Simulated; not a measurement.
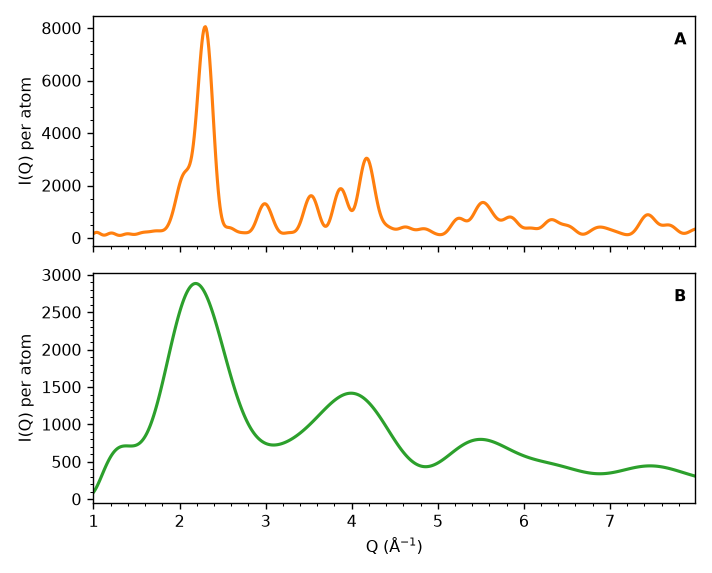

X-ray scattering of spheres cut from the crystal structure of In (P6_3/mmc, a = 3.560 Å, b = 3.560 Å, c = 5.721 Å, α = 90.00°, β = 90.00°, γ = 120.00°), calculated atom by atom with the Debye equation (B = 0.5 Å², no relaxation of the surface). Structure used: the input geometry of an electronic-structure calculation (not necessarily at equilibrium); the starting structure was generated, so it need not be a known form of this composition.

**The spheres are 10 and 36 Å across. Which curve is which?**

curve A: 36 Å (775 atoms); curve B: 10 Å (13 atoms). Peak widths go roughly as 2π/D, so the largest sphere has the sharpest peaks.

**Index the main peaks of the largest sphere.**

Q ≈ 2.30 Å⁻¹: 002 + 101; Q ≈ 2.99 Å⁻¹: 102; Q ≈ 3.53 Å⁻¹: 110; Q ≈ 3.87 Å⁻¹: 103; Q ≈ 4.17 Å⁻¹: 112 + 201; Q ≈ 5.52 Å⁻¹: 211.

The run behind this (2 atoms in its input) took 6.1 s of wall time on 2 threads of Intel Xeon Platinum 8259CL (Skylake/Cascade Lake). The host was shared, and the program was a development build.
